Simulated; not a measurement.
SiB₆

```cif
data_structure
_symmetry_space_group_name_H-M 'P 1'
_symmetry_Int_Tables_number 1
_cell_length_a 3.3835
_cell_length_b 5.8606
_cell_length_c 6.4312
_cell_angle_alpha 90.000
_cell_angle_beta 90.185
_cell_angle_gamma 90.000
_cell_volume 127.52
loop_
_atom_site_label
_atom_site_type_symbol
_atom_site_fract_x
_atom_site_fract_y
_atom_site_fract_z
_atom_site_occupancy
Si1 Si 0.00000 0.00000 0.50000 1
Si2 Si 0.50000 0.50000 0.50000 1
B1 B 0.00149 0.50000 0.74232 1
B2 B 0.50149 0.00000 0.74232 1
B3 B 0.25150 0.75000 0.74236 1
B4 B 0.75150 0.25000 0.74236 1
B5 B 0.25150 0.25000 0.74236 1
B6 B 0.75150 0.75000 0.74236 1
B7 B 0.24850 0.75000 0.25764 1
B8 B 0.74850 0.25000 0.25764 1
B9 B 0.49851 0.00000 0.25768 1
B10 B 0.99851 0.50000 0.25768 1
B11 B 0.24850 0.25000 0.25764 1
B12 B 0.74850 0.75000 0.25764 1
```

Space group C2/m; a generated structure, not necessarily the stable one; changed on purpose from its base cell (the structure that the rattled cell fell into).

Computed with an electronic-structure code, DFT PBE, scalar-relativistic, plane waves, PAW.

Q: What will maps of the valence pseudo-density and electron localisation function show?

A: B–B (1.69 Å): the density is about 0.87 e/Å³ at the midpoint; the ELF peaks at about 0.80 between the atoms.
Si–B (2.30 Å): ρ is about 0.43 e/Å³ halfway; the ELF peaks at about 0.70 between the atoms.

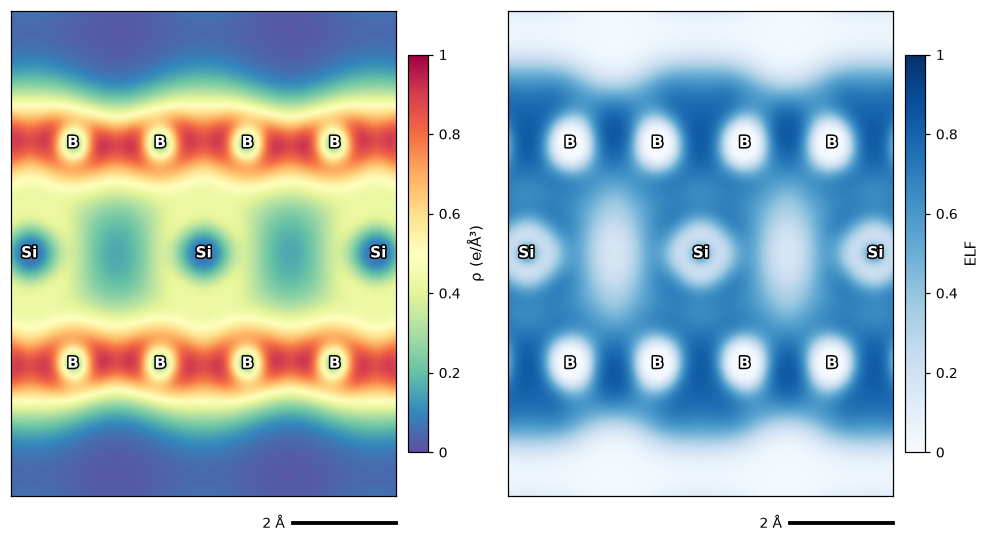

Computed valence pseudo-density and electron localisation function on the (011) plane of the conventional cell, in this order. 

In a PAW calculation such maps are meaningful between the atoms, not at the nuclei.

Cost: the PBE cell relaxation behind this (7 atoms in its input) took 3.1 min of wall time on one thread of Intel Xeon at 2.7 GHz, with a peak memory of 0.49 GiB. The command was `dft run input.yaml --threads 1 --pin off --max-ram 2560MiB --backend cpu --events-out ev --progress --plain --runs-dir out`. The host was shared with other jobs. The program was a development build.
